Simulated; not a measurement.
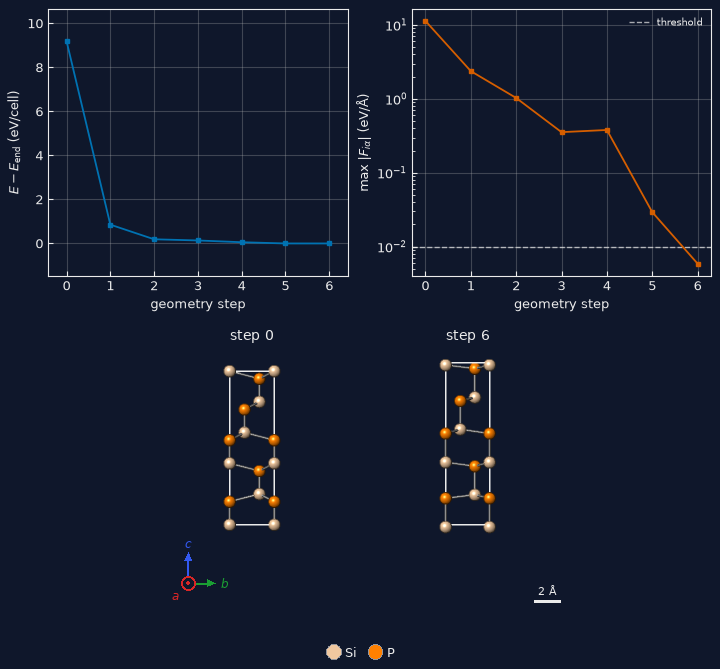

First and last geometry of a relaxation of a crystal of SiP (a generated structure, set up in P3m1), with the history of the run. A ball-and-stick model of the cell of the calculation, seen along the a axis.

Case: stacking ABACB.

Level of theory: DFT PBE, scalar-relativistic, plane waves, PAW.

The input:
```yaml
crystal:
  lattice:
    - [4.1230031614, 0.0, 0.0]
    - [-2.0615015807, 3.5706254776, 0.0]
    - [0.0, 0.0, 12.2864827981]
  atoms:
    - { symbol: Si, position: [0.0, 0.0, 0.0] }
    - { symbol: P, position: [0.0, 0.0, 0.15] }
    - { symbol: Si, position: [0.3333333333, 0.6666666667, 0.2] }
    - { symbol: P, position: [0.3333333333, 0.6666666667, 0.35] }
    - { symbol: Si, position: [0.0, 0.0, 0.4] }
    - { symbol: P, position: [0.0, 0.0, 0.55] }
    - { symbol: Si, position: [0.6666666667, 0.3333333333, 0.6] }
    - { symbol: P, position: [0.6666666667, 0.3333333333, 0.75] }
    - { symbol: Si, position: [0.3333333333, 0.6666666667, 0.8] }
    - { symbol: P, position: [0.3333333333, 0.6666666667, 0.95] }
basis:
  ecutwfc: 420
kpoints:
  mp_grid: { grid: [12, 12, 4] }
hamiltonian:
  xc: pbe
scf:
  occupations: { method: gaussian, width: 0.1 }
output:
  forces: true
  stress: true
  eigenvalues: true
  populations: true
  write_density: true
  write_potential: true
  elf: true
  volumetric_format: npy
relax:
  adjacent_minimum: "off"
  f_tol: 0.01
  max_steps: 45
  cell: { stress_tol: 0.05 }
```

Command:
```bash
dft run input.yaml --threads 1 --pin off --max-ram 2560MiB --backend cpu --events-out ev --progress --plain --runs-dir out
```

**What do the curves and the structures tell?**

The run was cut off at its time limit before it had confirmed the relaxation, so the last structure need not be the relaxed one. Si3 moves most relative to the cell: 0.19 Å along −c. Largest moves by element: Si 0.19 Å, P 0.19 Å. The volume changes by +1.9 %, with a = b 4.123 → 4.054 Å (−1.7 %), c 12.286 → 12.947 Å (+5.4 %). Among the contacts that change: Si5–P6 1.843 → 2.303 Å, Si1–P2 1.843 → 2.292 Å, Si3–P4 1.843 → 2.285 Å, Si7–P8 1.843 → 2.274 Å. Among the angles between lasting bonds that change: P2–Si3–P4 104.5° → 96.8°, Si1–P10–Si9 104.5° → 97.0°, P4–Si5–P6 104.5° → 97.6°. The space group stays P3m1 (No. 156). After 6 geometry steps the energy has fallen by 9.194 eV per cell of the calculation. Largest force component: 11 eV/Å at the start, 0.0059 eV/Å at the end. The pressure goes from 23.95 to −0.01 GPa. Cost: 4 min on 1 thread of Intel(R) Xeon(R) Platinum 8488C (Sapphire Rapids), with other jobs on the host, peak memory 0.67 GiB.
